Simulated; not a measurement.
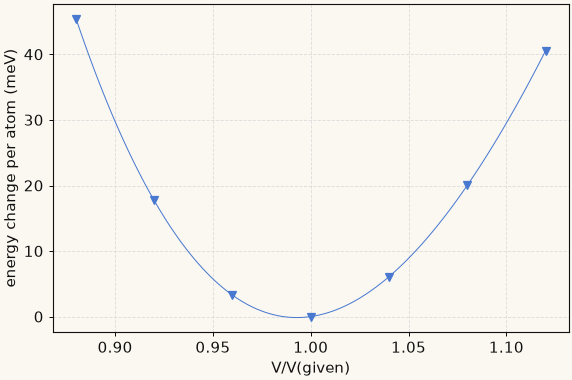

Plotted: energy change per atom against V/V(given) for Lu, space group Pm-3m (No. 221).

Cell as given: a = 3.269 Å, b = 3.269 Å, c = 3.269 Å, α = 90.00°, β = 90.00°, γ = 90.00°; 1 atom.

Computed with an electronic-structure code: plane-wave DFT, scalar-relativistic PAW made under PBE with cores redone for the functional, no dispersion; the given relaxed cell is scaled uniformly, energy at zero smearing counts from the unscaled cell, pressure at the given Fermi-Dirac smearing is positive in compression. Level: RPBE, no spin polarisation.

wave cutoff 420 eV; smearing width 0.1 eV; k mesh 11×11×11.

V(given) is 34.93 Å³/atom.

> How stiff is the solid, and where is its volume at rest?

A third-order Birch–Murnaghan fit gives V0 = 34.68 Å³/atom, B0 = 27.4 GPa and B′ = 3.4.

The computed values:

| V/V(given) | energy change per atom (meV) |
| --- | --- |
| 0.88 | 45.46 |
| 0.92 | 17.73 |
| 0.96 | 3.27 |
| 1.00 | 0.00 |
| 1.04 | 6.11 |
| 1.08 | 20.05 |
| 1.12 | 40.53 |

Timing: 7 timed runs behind this (RPBE equation of state) took 0.89 to 1.3 s of wall time each (median 1 s), on 2 threads of Arm Neoverse V2. The hosts were shared, so the times are rough. The program was a development build.
